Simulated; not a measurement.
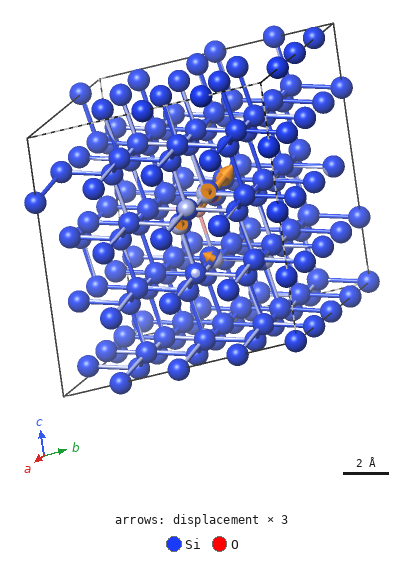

This is a relaxation of a defect cell of composition Si₁₂₇O (cell charge −2). The starting structure is drawn faded, the final one solid; orange arrows show the displacements, 3 times their true length.

Style: ball-and-stick. Shown: the cell of the calculation (origin shifted), slightly off an axis.

The calculation used an electronic-structure code, DFT, PBEsol, PAW, plane waves. Set-up: plane-wave cutoff 420 eV; k-point mesh 1 × 1 × 1; mesh shifted by (0.25, 0.25, 0.25); no spin polarisation; atoms relaxed in a fixed cell; force threshold 0.03 eV/Å; at most 80 steps.

> Which element moves most?

Oxygen: up to 0.92 Å, against 0.34 Å for silicon.

> What did the optimiser do to the structure, and how much energy did it gain?

The atom that moves furthest is the O atom (0.92 Å along [−1 1 1]). By element the largest moves are O 0.92 Å, Si 0.34 Å. The lattice vectors keep their values. Near-neighbour distances that change, for instance: O–Si 2.355 → 1.697 Å, O–Si 2.424 → 3.000 Å, O–Si 2.364 → 2.887 Å, Si–Si 2.348 → 2.455 Å. Bond angles that change, for instance: Si–Si–Si 110.8° → 103.4°, Si–Si–Si 111.1° → 104.3°, Si–Si–Si 107.6° → 113.7°. Over 16 geometry steps the energy falls by 2.443 eV per cell of the calculation. The largest force component goes from 0.92 to 0.0047 eV/Å. The run took 18 s on 1 × NVIDIA GB200 with 8 threads of Arm Neoverse-V2, peak memory 2.2 GiB.

Limits of the set-up: the cell is charged, on a uniform background, and energies carry no finite-size correction.
